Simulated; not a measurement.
# Calculations on Si₄₉C₄₇

Part 1: Relaxation

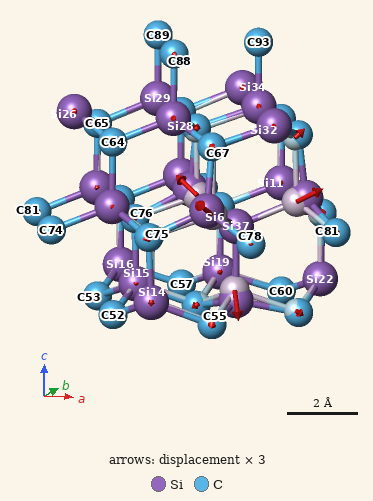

This is a relaxation of a defect cell of composition Si$_{49}$C$_{47}$ (cell charge +2). The starting structure is drawn faded, the final one solid; red arrows show the displacements, 3 times their true length.

The picture is a ball-and-stick view of the atoms within 5.0 Å of the atom that moves most (axes of the cell of the calculation (origin shifted)), seen slightly off an axis.

Theory: DFT, PBEsol, PAW, plane waves. Settings: plane-wave cutoff 420 eV; k-point mesh 1 × 1 × 1; mesh shifted by (0.25, 0.25, 0.25); no spin polarisation; atoms relaxed in a fixed cell; force threshold 0.03 eV/Å; at most 80 steps.

### Describe the change and its energy.

The largest move is that of a Si atom, 0.34 Å along [−2 1 1]. By element the largest moves are Si 0.34 Å, C 0.14 Å. The cell doesn't change. Among the contacts that change: Si–Si 3.052 → 3.626 Å, Si–Si 3.064 → 3.611 Å, Si–Si 3.062 → 3.534 Å, Si–Si 3.083 → 3.549 Å. Bond angles that change, for instance: Si–C–Si 112.3° → 98.9°, Si–Si–C 109.9° → 96.7°, Si–Si–C 110.2° → 98.2°. The energy falls by 7.398 eV per cell of the calculation in 4 geometry steps. Largest force component: 11 eV/Å at the start, 0.026 eV/Å at the end.

Limits of the set-up: the cell is charged, on a uniform background, and energies carry no finite-size correction.

Part 2: Relaxation

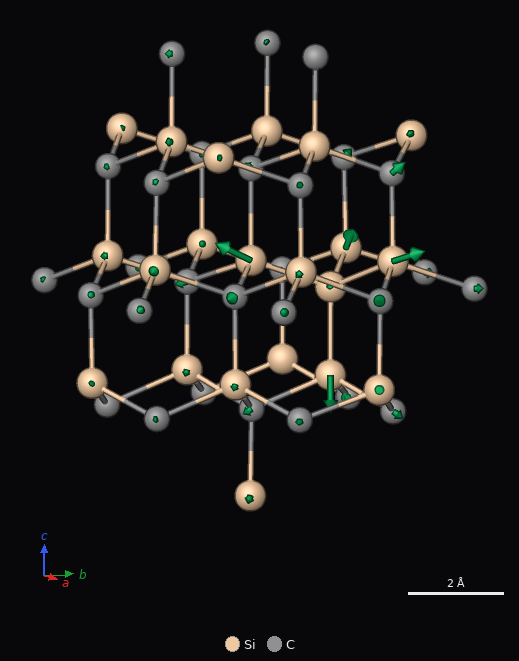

A relaxation of a defect cell of composition Si₄₉C₄₇ (cell charge −2). The starting structure is drawn; green arrows show the displacements, 3 times their true length.

A ball-and-stick model of the atoms within 5.0 Å of the atom that moves most (axes of the cell of the calculation (origin shifted)), seen slightly off an axis.

The calculation used DFT, PBEsol, PAW, plane waves. Settings: plane-wave cutoff 420 eV; k-point mesh 1 × 1 × 1; mesh shifted by (0.25, 0.25, 0.25); no spin polarisation; atoms relaxed in a fixed cell; force threshold 0.03 eV/Å; at most 80 steps.

What did the optimiser do to the structure, and how much energy did it gain?

Answer. The largest move is that of a Si atom, 0.31 Å along [0 −2 1]. Largest moves by element: Si 0.31 Å, C 0.14 Å. The cell doesn't change. Some distances before and after: Si–Si 3.064 → 3.554 Å, Si–Si 3.051 → 3.533 Å, Si–Si 3.052 → 3.507 Å, Si–Si 3.083 → 3.483 Å. Bond angles that change, for instance: Si–C–Si 111.4° → 102.4°, Si–Si–C 110.2° → 101.3°, C–Si–C 107.3° → 116.0°. Over 5 geometry steps the energy falls by 6.815 eV per cell of the calculation. The largest force component goes from 11 to 0.016 eV/Å.

Limits of the set-up: the cell is charged, on a uniform background, and energies carry no finite-size correction.

Part 3: Defect

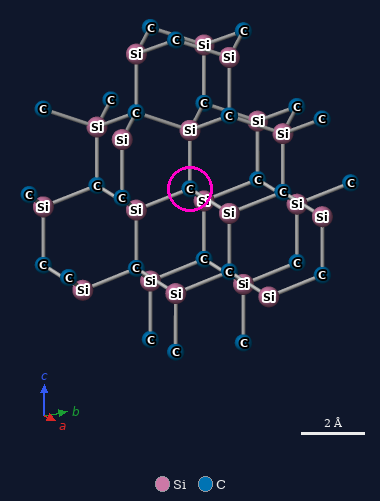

Perfect SiC. Style: ball-and-stick. Shown: the atoms within 5.4 Å of one point, in a slice 5.0 Å thick across the line of sight, slightly off an axis.

Level of theory: DFT, PBEsol, PAW, plane waves. Set-up: plane-wave cutoff 420 eV; k-point mesh 1 × 1 × 1; mesh shifted by (0.25, 0.25, 0.25); collinear spin. Fermi-Dirac smearing of 0.01 eV. A uniform background neutralises the charged cell. The axes drawn are those of the host's conventional cell.

A carbon atom is replaced by silicon at the ringed place, in charge state +2. The supercell has 96 sites, and the atoms are relaxed at the host's cell.

How do the neighbours respond?

In the host the C atom has 4 Si at 1.88 to 1.89 Å; the Si atom ends with 4 Si at 2.17 to 2.25 Å. Of the host's atoms, a silicon atom moves furthest from its site, by 0.33 Å. The cell ends without a net magnetic moment.

The relaxed defect, seen from the same direction:

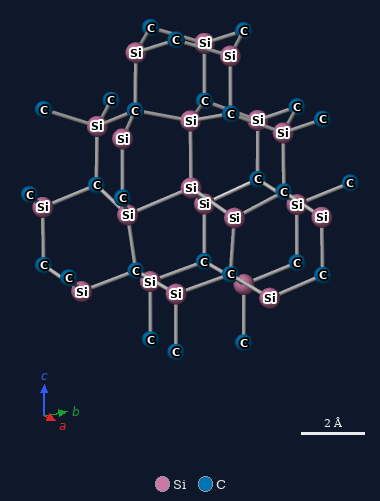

Limits of the set-up: the cell is charged, on a uniform background, and energies carry no finite-size correction.

Part 4: Defect

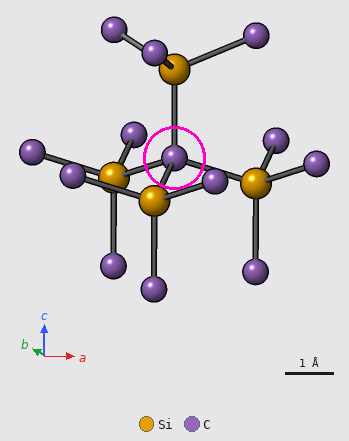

Perfect SiC. A ball-and-stick model of the atoms within 3.3 Å of one point, seen slightly off an axis.

Computed with DFT, PBEsol, PAW, plane waves. Set-up: plane-wave cutoff 420 eV; k-point mesh 1 × 1 × 1; mesh shifted by (0.25, 0.25, 0.25); no spin polarisation. Fermi-Dirac smearing of 0.01 eV. A uniform background neutralises the charged cell. The axes drawn are those of the host's conventional cell.

A carbon atom is replaced by silicon at the ringed place, in charge state −2. The supercell has 96 sites, and the atoms are relaxed at the host's cell.

> How do the neighbours respond?

In the host the C atom has 4 Si at 1.88 to 1.89 Å; the Si atom ends with 4 Si at 2.15 to 2.17 Å. Of the host's atoms, a silicon atom moves furthest from its site, by 0.30 Å. The Si atom itself moves about 0.05 Å from where it was put, the exact value depending on how a shift of the host is counted.

The relaxed defect, seen from the same direction:

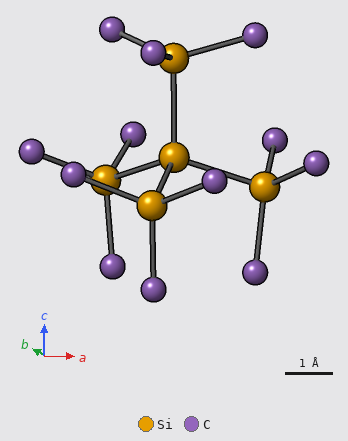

Limits of the set-up: the cell is charged, on a uniform background, and energies carry no finite-size correction.

Cost: 3 timed runs behind this (inputs of 96 atoms) took 3.6 to 4.6 s of wall time each, on one NVIDIA GB200 GPU, with 8 threads of Arm Neoverse V2. Launch command: `dft run in.yaml --threads 8 --pin off --max-ram 118750MiB --runs-dir r --events-out ev --progress --plain --backend cuda --devices 0, --max-vram 170GiB`. The machines were shared, so the times are rough. The program was a development build.
